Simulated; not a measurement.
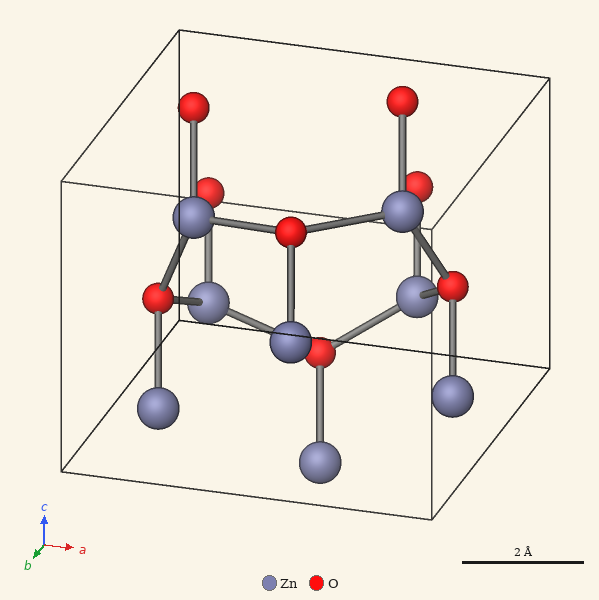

The figure gives a ball-and-stick picture of the atoms, viewed from a general direction. The box is the conventional unit cell; atoms on or close to its faces, edges and corners are drawn wherever they repeat.

ZnO, space group I4cm (No. 108), a = 6.46 Å, b = 6.46 Å, c = 5.29 Å, α = 90.00°, β = 90.00°, γ = 90.00°.

The calculation used DFT PBE, scalar-relativistic, plane waves, PAW, with an energy cutoff of 420 eV, k-points about 0.19 Å⁻¹ apart, Gaussian smearing of 0.02 eV, no spin polarisation.

Is it conducting or gapped at this level?

A semiconductor at this level, with a gap of 0.94 eV, direct.

What is the pressure at this volume?

The computed pressure is 0.0 GPa, close to zero.

The model was built from a structure type filled with these elements by a generator (whether the compound takes this form wasn't checked). Earlier steps of the study may have refined or changed the cell and positions. It went into a calculation with the program.

Run time: the PBE single point behind this (8 atoms in its input) took 68 s of wall time on 4 threads of Arm Neoverse V2, with a peak memory of 0.89 GiB. The host was shared, and the program was a development build.
